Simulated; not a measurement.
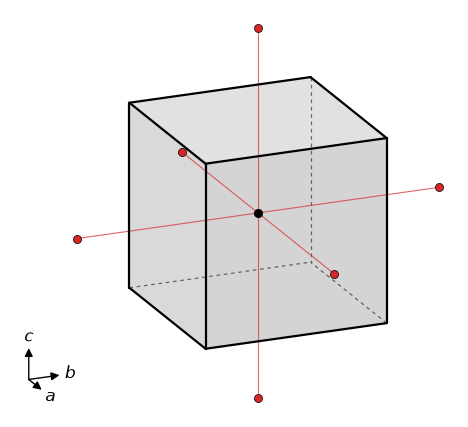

For C, the geometry relaxed with DFT, LDA (PW92), plane waves (420 eV) with PAW, scalar-relativistic; the starting structure was generated, so it need not be a known form of this composition: the Wigner–Seitz cell of the crystal's lattice, with lines to the lattice points that define its faces. All values are computed from the atomic coordinates in the standard setting (tolerance 0.002 Å).

a = 3.792 Å, b = 3.792 Å, c = 3.792 Å, α = 90.00°, β = 90.00°, γ = 90.00°; lattice centring P.

### Describe the polyhedron.

A parallelepiped: 6 faces (6 with 4 edges), 12 edges, 8 vertices. Its volume is that of the primitive cell, 54.5 Å³.

### Which lattice vectors do the faces bisect?

| example | length (Å) | faces | edges of each | area (Å²) |
| --- | --- | --- | --- | --- |
| a | 3.79 | 6 | 4 | 14.4 |

The run behind this (8 atoms in its input) needed 7.9 s (wall time) on 2 threads (processor not recorded). The program was a development build.
